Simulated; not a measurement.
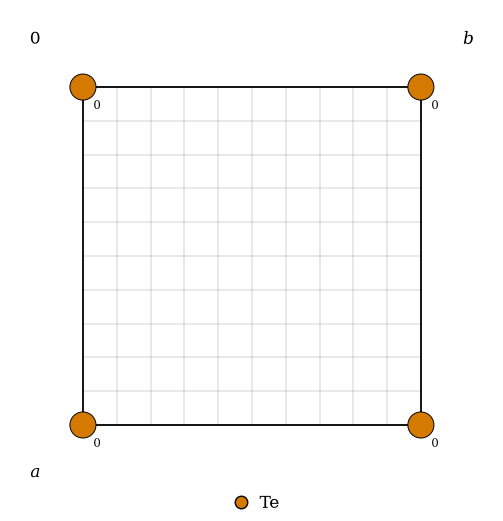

Plan of a unit cell projected along c (a down the page, b across); the numbers are heights as fractions of c, and atoms on the cell's edges are repeated. The grid marks tenths of a and b. Source: coordinates from a relaxation with the program, DFT, PBEsol, plane waves (420 eV) with PAW, scalar-relativistic; the starting structure was generated, so it need not be a known form of this composition. Geometry calculated from the standardised cell; symmetry tolerance 0.002 Å.

a = 3.151 Å, b = 3.151 Å, c = 3.151 Å, α = 90.00°, β = 90.00°, γ = 90.00°.

What does the cell contain?

1 Te: Te, Z = 1.

Which space group?

Pm-3m, No. 221, primitive cubic.

Give the fractional coordinates of all atoms, to two places.

| atom | x | y | z |
| --- | --- | --- | --- |
| Te | 0.00 | 0.00 | 0.00 |

Time and hardware: the PBEsol relaxation behind this took 2.4 s on 2 threads of Arm Neoverse V1. The host was shared, so the time is rough. The program was a development build.
